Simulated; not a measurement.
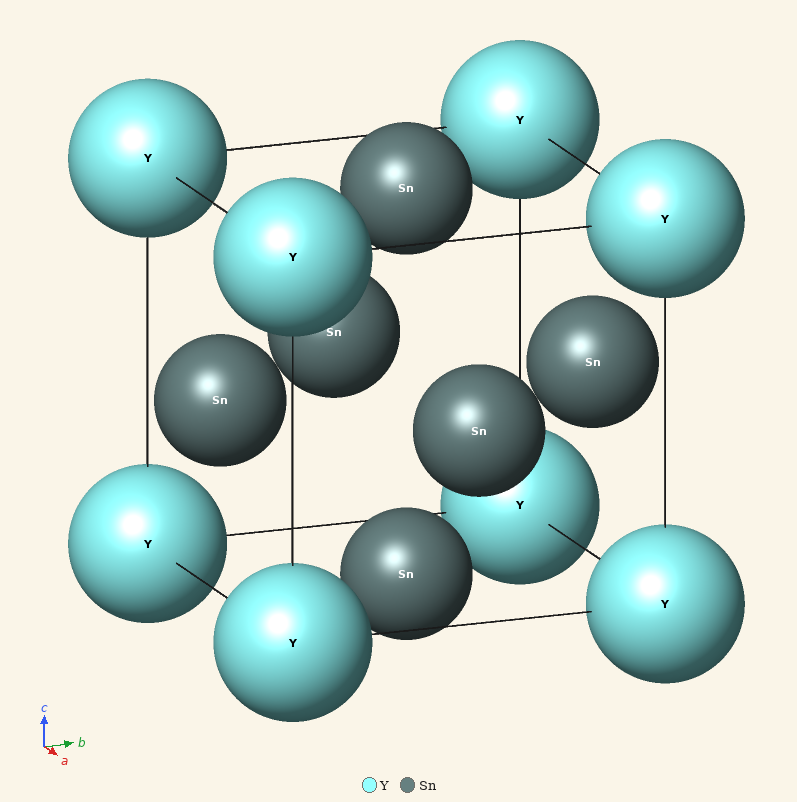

View slightly off an axis, drawn as a spheres-only model. The conventional unit cell is drawn as a box.

**Find the formula by counting the atoms in the cell.**

YSn$_{3}$. The cell holds 1 Y, 3 Sn, counting shared atoms by their share.

**Lattice type?**

Primitive cubic.

**Identify the space group.**

Pm-3m (No. 221), with Y on 1a and Sn on 3c.

The structure was taken from a structure type known for this compound. The cell was then strained or its atoms displaced on purpose. An electronic-structure calculation with the program was run on it.

Timing: the HSE06 single point behind this (4 atoms in its input) took 43 s of wall time on 8 threads of Arm Neoverse N1, with a peak memory of 3.9 GiB. The host was shared with other jobs. The program was a development build.
